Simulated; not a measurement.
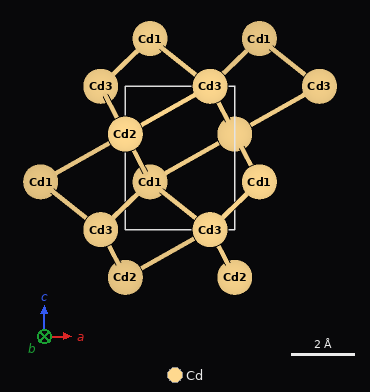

A crystal of Cd (built on the trigonal selenium_152 type) (coarse preliminary run), before the relaxation. Style: ball-and-stick. Shown: the cell of the calculation, along the b axis.

Case: trigonal selenium type (P3_121, No. 152).

The calculation used DFT PBEsol, scalar-relativistic, plane waves, PAW.

Input
```yaml
crystal:
  lattice:
    - [4.067428323, 0.0, 0.0]
    - [-2.0337141616, 3.5224962558, 0.0]
    - [0.0, 0.0, 4.6146335891]
  atoms:
    - { symbol: Cd, position: [0.2254, 0.0, 0.3333333333] }
    - { symbol: Cd, position: [0.0, 0.2254, 0.6666666667] }
    - { symbol: Cd, position: [0.7746, 0.7746, 0.0] }
basis:
  ecutwfc: 420
kpoints:
  mp_grid: { grid: [6, 6, 4] }
hamiltonian:
  xc: pbesol
scf:
  occupations: { method: gaussian, width: 0.1 }
  lower_state_search: "off"
output:
  forces: true
  stress: true
  eigenvalues: true
relax:
  adjacent_minimum: "off"
  f_tol: 0.04
  max_steps: 70
  cell: { stress_tol: 0.4 }
```

Where does the relaxation end?

Answer. Over 8 accepted moves (10 points after the start) the energy falls by 1502 meV per atom. The largest force component goes from 8.8 to 0.0019 eV/Å. Pressure: 35.43 GPa at the start and 0.00 GPa at the end. The line search rejected the trial step at point 8 of the run, counted from 0. The SCF was repeated once at an unchanged geometry on a basis and grid sized afresh for the cell, which shifted the energy by 2.9 meV per atom at most. The largest moves relative to the cell, 0.49 Å, are those of Cd1, Cd2 and Cd3. Cd3 goes along [−1 −1 0]. The volume changes by +2.9 %, with a = b 4.067 → 4.551 Å (+11.9 %), c 4.615 → 3.793 Å (−17.8 %). Among the contacts that change: Cd1–Cd2 2.211 → 2.916 Å, Cd1–Cd2 (another image) 3.201 → 2.916 Å. Among the angles between lasting bonds that change: Cd2–Cd1–Cd3 103.1° → 77.4°, Cd2–Cd1–Cd3 156.3° → 180.0°, Cd2–Cd1–Cd2 78.9° → 102.6°. The space group (tolerance 0.01 Å) goes from P3_121 (No. 152) to R-3m (No. 166). The run took of the order of 50 core-seconds on a shared host.

Final geometry:

```
CELL_PARAMETERS angstrom
4.55095 0.00000 0.00000
-2.27548 3.94124 0.00000
0.00000 0.00000 3.79330
ATOMIC_POSITIONS crystal
Cd 0.33341 0.00000 0.33333
Cd 0.00000 0.33341 0.66667
Cd 0.66659 0.66659 0.00000
```

The end point in the same view:

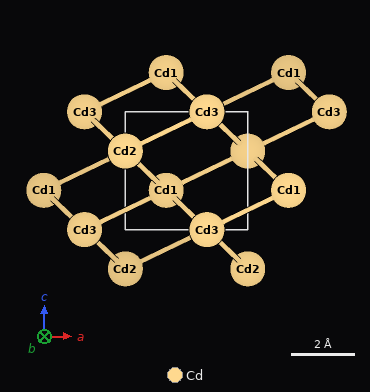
